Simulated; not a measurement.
**Te2Pt: density, localisation and related maps**

Input file:

```
crystal:
  lattice:
    - [4.026, 0.0, 0.0]
    - [-2.013, 3.4866182756, 0.0]
    - [0.0, 0.0, 39.7220000041]
  atoms:
    - { symbol: Te, position: [0.6666666667, 0.3333333333, 0.2271340669] }
    - { symbol: Pt, position: [0.0, 0.0, 0.2624327804] }
    - { symbol: Te, position: [0.3333333333, 0.6666666667, 0.2964208545] }
    - { symbol: Te, position: [0.6666666667, 0.3333333333, 0.3571464381] }
    - { symbol: Pt, position: [0.0, 0.0, 0.3911345122] }
    - { symbol: Te, position: [0.3333333333, 0.6666666667, 0.4264332257] }
  periodic: [true, true, false]
scf:
  occupations: { method: gaussian, width: 0.05 }
  n_extra_bands: 16
output:
  eigenvalues: true
  write_density: true
  write_potential: true
  elf: true
  volumetric_format: npy
kpoints:
  mp_grid: { grid: [14, 14, 1] }
hamiltonian:
  xc: pbesol
```

Launched as:

```sh
dft run input.yaml --threads 8 --pin off --max-ram 24576MiB --backend cpu --events-out ev --progress --plain --runs-dir out
```

The calculation used DFT PBEsol, scalar-relativistic, plane waves, PAW.

Core electrons are frozen (PAW), and the valence fields are smoothed inside the atomic spheres.

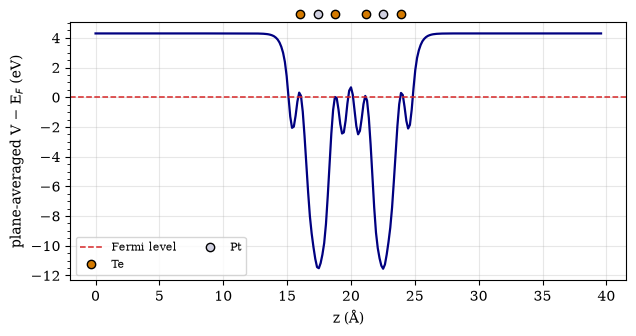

Figure 1. Plane average of the electrostatic potential energy of an electron across the slab. Circles mark the heights of the atoms.

### How far below the vacuum level is the Fermi level?

The potential is flat in the vacuum, 4.30 eV above the Fermi level; this is the work function, the same on both faces.

### How thick is the slab, and how wide the vacuum?

The outermost nuclei are 7.9 Å apart, in 6 atomic planes; the rest of the cell's height, 31.8 Å, is vacuum.

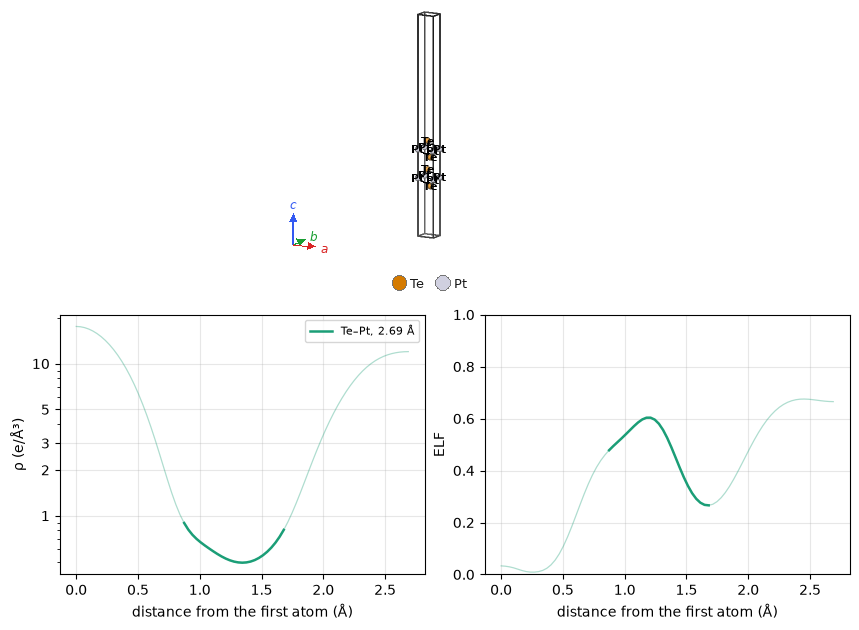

Figure 2. Valence electron density and electron localisation function along straight lines between neighbouring atoms. Thin, pale parts lie inside the atomic spheres. The structure is drawn too.

### What can be read from the curves?

Te–Pt (2.69 Å): ρ at the midpoint is about 0.49 e/Å³; the ELF is about 0.55 at the midpoint.

### Does the calculation give a band gap?

It is metallic or semimetallic at this level of theory: no gap opens.

Timing: the PBEsol single point behind this (6 atoms in its input) needed 12 s (wall time) on 8 threads of Arm Neoverse V1, with a peak memory of 2.3 GiB. The host was shared with other jobs. The program was a development build.
